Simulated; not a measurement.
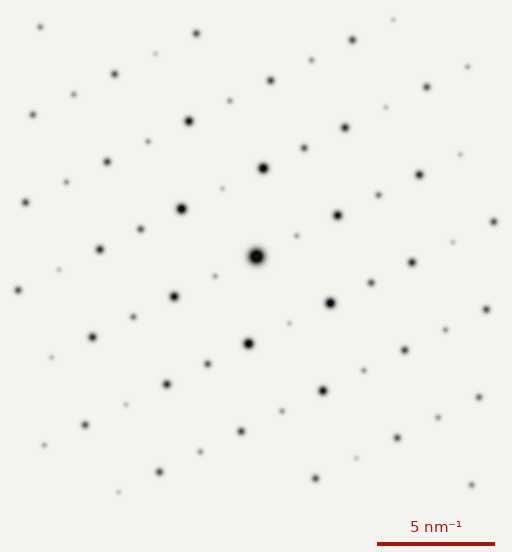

Kinematic zone-axis pattern, calculated for 300 keV electrons with B = 0.5 Å².

It belongs to ThSi2Au2, space group I4/mmm (No. 139), a = 4.363 Å, c = 10.177 Å. Structure: the end point of a relaxation at fixed volume with DFT PBE, scalar-relativistic, plane waves, PAW.

Measure the pattern against the scale bar and name the zone.

Answer. The spots form a rectangular net whose two shortest vectors correspond to d = 5.09 Å and 3.09 Å, 90.0° apart. They index as 0 0 2 (weak) and 1 -1 0 (weak), so the zone axis is [110] (or an equivalent direction of <110>).

Which reflections of this zone are missing, and why?

Answer. The lattice centring (I) removes all reflections that break h + k + l = 2n.

Run time: the PBE fixed-volume relaxation behind this (5 atoms in its input) took 3.2 s on 8 threads of Arm Neoverse V2. The host was shared, so the time is rough. The program was a development build.
